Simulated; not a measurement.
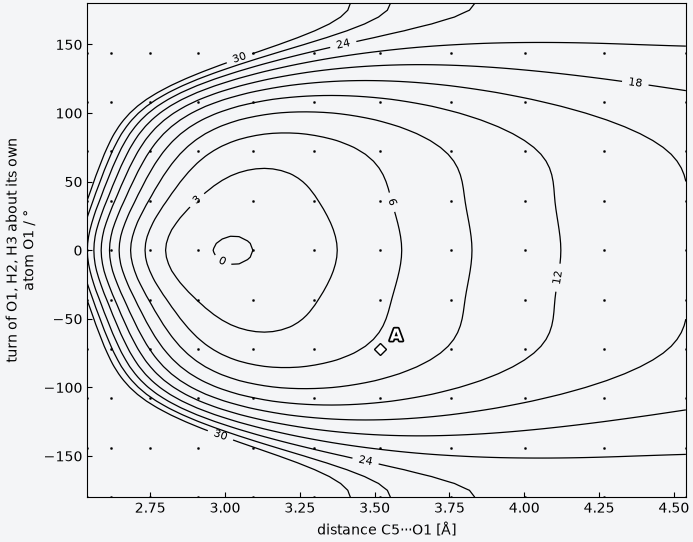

The pair H₂O···CHF₃. The turn is about an axis along (−0.08, −0.99, 0.06) in the frame of the relaxed pair, normal to the line between the partners. The first coordinate is: distance C5···O1; the second: turn of O1, H2, H3 about its own atom O1. The grid has 11 × 10 points. Points are written as (first, second). Energies: kJ/mol, counted from the lowest grid point. Level of theory: RKS BHLYP-D4/def2-SVPD.

In the figure: contour lines labelled in kJ/mol (none above 30), dots at the grid points, the point A. Between grid points the surface is interpolated.

### Is A at rest? If not, where is it pushed?

A, at (3.518 Å, −72°), is not a stationary point. The computed force is 11 kJ/mol for each Å towards smaller values of distance C5···O1 and 0.07 kJ/mol for each degree towards larger values of the second coordinate.

Run time: the run behind this (8 atoms in its input) took 9.3 min (wall time) on one thread of Arm Neoverse V2. The host was shared, and the program was a development build.
